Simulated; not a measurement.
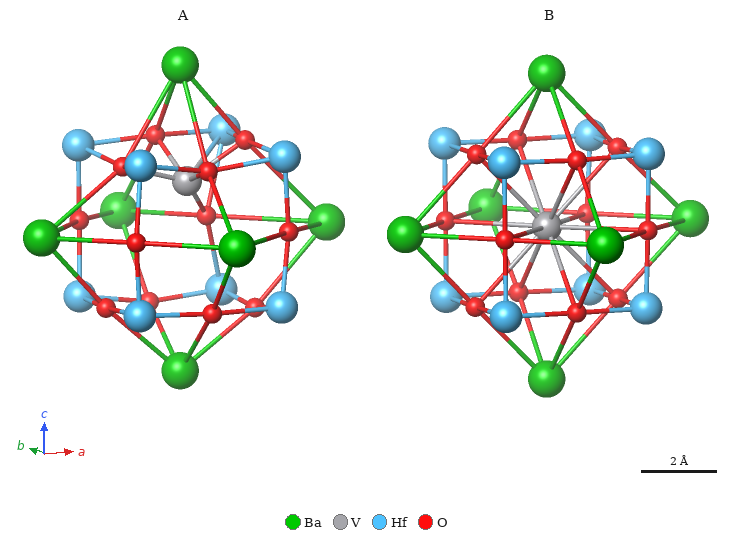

Two geometries of a defect cell of composition Ba₇VHf₈O₂₄ (cell charge +2), drawn at one scale. One is the start of a relaxation, the other its converged end. A ball-and-stick model of the atoms within 4.2 Å of the atom that moves most (axes of the cell of the calculation (origin shifted)), seen slightly off an axis.

The calculation used DFT, PBEsol, PAW, plane waves. (plane-wave cutoff 420 eV; k-point mesh 1 × 1 × 1; mesh shifted by (0.25, 0.25, 0.25); collinear spin; atoms relaxed in a fixed cell; force threshold 0.03 eV/Å; at most 80 steps)

Which one is relaxed?

Structure A is the relaxed one. After 16 accepted moves (17 points after the start) the energy has fallen by 6.057 eV per cell of the calculation. Largest force component: 0.86 eV/Å at the start, 0.015 eV/Å at the end. 1 step only repeated the SCF at the same geometry. The atom that moves furthest is the V atom (1.25 Å roughly along [1 1 3]). Largest moves by element: V 1.25 Å, O 1.11 Å, Ba 0.24 Å, Hf 0.16 Å. The cell doesn't change. Near-neighbour distances that change, for instance: O–V 2.957 → 4.130 Å, O–V 2.896 → 1.774 Å, O–V 2.903 → 3.968 Å, O–V 2.942 → 1.929 Å. New near contacts form: Hf–V (3.63 → 2.84 Å). Bond angles that change, for instance: Hf–O–Hf 175.6° → 124.3°, Ba–O–Ba 178.2° → 138.3°, Hf–O–Hf 176.9° → 152.4°. Cost: 4.9 min on 8 threads of AMD EPYC 7R43 64-Core Processor, peak memory 2.5 GiB.

Limits of the set-up: the periodic images lie only 8.3 Å apart, so the values are limited by the cell's size; the cell is charged, on a uniform background, and energies carry no finite-size correction.
